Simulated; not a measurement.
System: CdS, space group I-43m (No. 217) (cell built by us, not taken from a database).

The given structure:
```
CELL_PARAMETERS angstrom
-4.04237 4.04237 4.04237
4.04237 -4.04237 4.04237
4.04237 4.04237 -4.04237
ATOMIC_POSITIONS crystal
Cd 0.32147 0.32147 0.32147
Cd 0.00000 0.00000 0.67853
Cd 0.00000 0.67853 0.00000
Cd 0.67853 0.00000 0.00000
S 0.67383 0.67383 0.67383
S 0.00000 0.00000 0.32617
S 0.00000 0.32617 0.00000
S 0.32617 0.00000 0.00000
```

Calculation: harmonic phonon frequencies at the zone centre with atoms at rest in the given cell, without the long-range term of polar modes, the three translations left out, imaginary frequencies are negative; plane waves with PAW datasets, Γ-centred k mesh. Level: PBE, no spin polarisation.

wave cutoff 420 eV; k mesh 6×6×6; occupations fixed; pressure 0 GPa; phonon method linear response.

Predict the zone-centre optical phonon frequencies (the three acoustic modes are left out).

No frequency is imaginary, so the structure is stable to these displacements (zone-boundary modes weren't tested here). The highest mode lies at 363.6 cm⁻¹ (without the field of polar modes). The optical modes lie at 44.8 (×3), 60.8 (×2), 96.2, 133.8 (×3), 185.6 (×2), 198.3 (×3), 208.1 (×3), 303.1 (×3), 363.6 cm⁻¹.

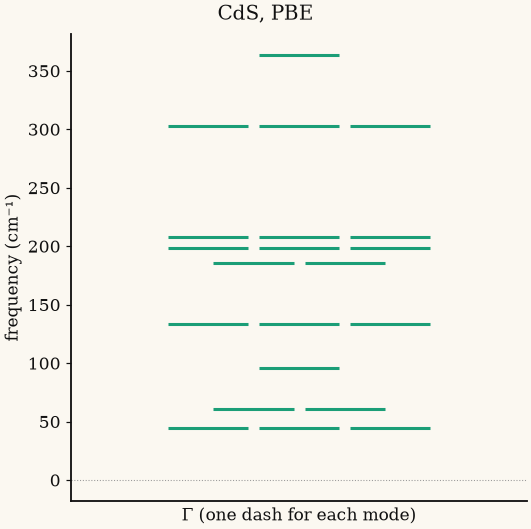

Keep in mind: response not fully shown to be converged on the k mesh.

The PBE phonon run behind this took 22 min (wall time) on one thread of Arm Neoverse V1, with a peak memory of 2.3 GiB. The command was `dft run input.yaml --threads 1 --pin off --max-ram 2560MiB --backend cpu --events-out ev --progress --plain --runs-dir out`. The host was shared, so the time is rough. The program was a development build.
